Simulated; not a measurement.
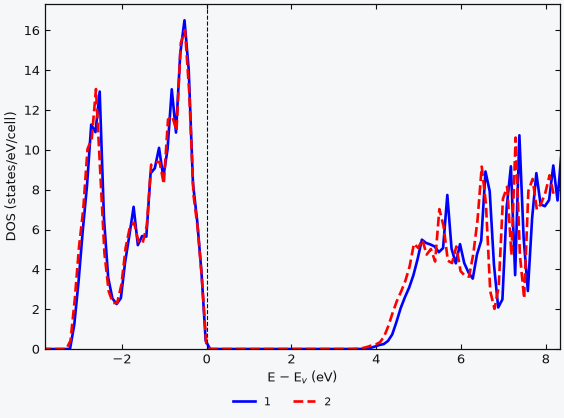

Total densities of states of MgS, space group P6_3mc, 8 atoms in the cell, by two methods on the same cell. Each is counted from its own valence-band top.

### Which curve is which? The methods: PBEsol, PBE+D3(BJ).

1 is PBE+D3(BJ); 2 is PBEsol. PBE+D3(BJ) gives a gap of 3.56 eV and PBEsol gives a gap of 3.38 eV.

Settings. PBE+D3(BJ): DFT PBE+D3(BJ), scalar-relativistic, plane waves, PAW, no spin polarisation, 6×6×2 k mesh, 420 eV cutoff, Gaussian smearing of 0.02 eV. PBEsol: DFT PBEsol, scalar-relativistic, plane waves, PAW, no spin polarisation, 6×6×2 k mesh, 420 eV cutoff.

The structure is an invented one, so it need not be a known or stable phase.

Of two timed runs behind this, the shorter needed 5.1 min of wall time and the longer 5.3 min, on one thread of Intel Xeon at 2.5 GHz (Skylake/Cascade Lake). Shared hosts; development build.
